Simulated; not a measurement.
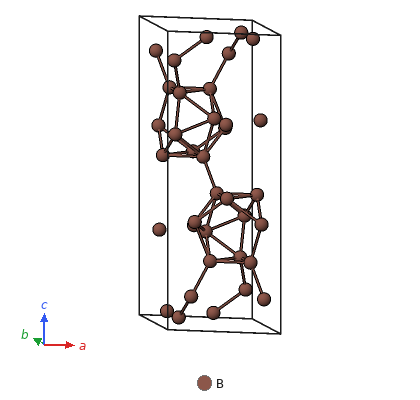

B, space group R-3m (No. 166), a = 4.899 Å, b = 4.899 Å, c = 12.545 Å, α = 90.00°, β = 90.00°, γ = 120.00°. The structure is a calculation's input; it may be strained or unrelaxed. Forms under 0.4 % of the area are left out.

**Which faces does the BFDH rule predict for this crystal?**

The forms computed, by share of the surface:

```
 form  faces  d (Å)  share of area (%)
{101}      6  4.019               56.5
{012}      6  3.514               22.4
{003}      2  4.182               21.1
```

The crystal is roughly equant (blocky). Widths along a, b and c stand as 1.00 : 1.00 : 0.79.

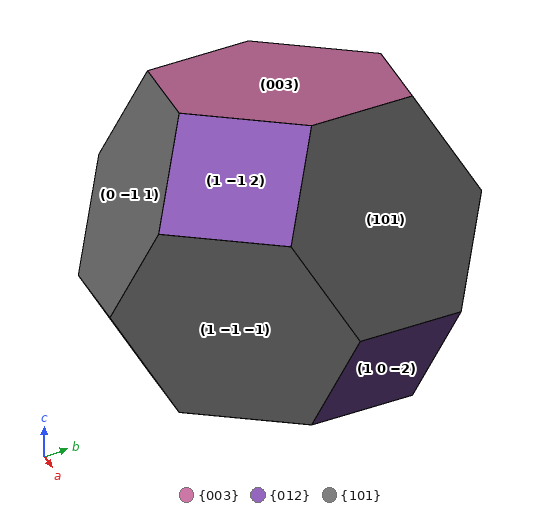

The computed shape, faces indexed. The rule is geometric and ignores bonding and growth conditions.

Cost: the run behind this (12 atoms in its input) needed 0.82 s of wall time on 8 threads (processor not recorded). The program was a development build.
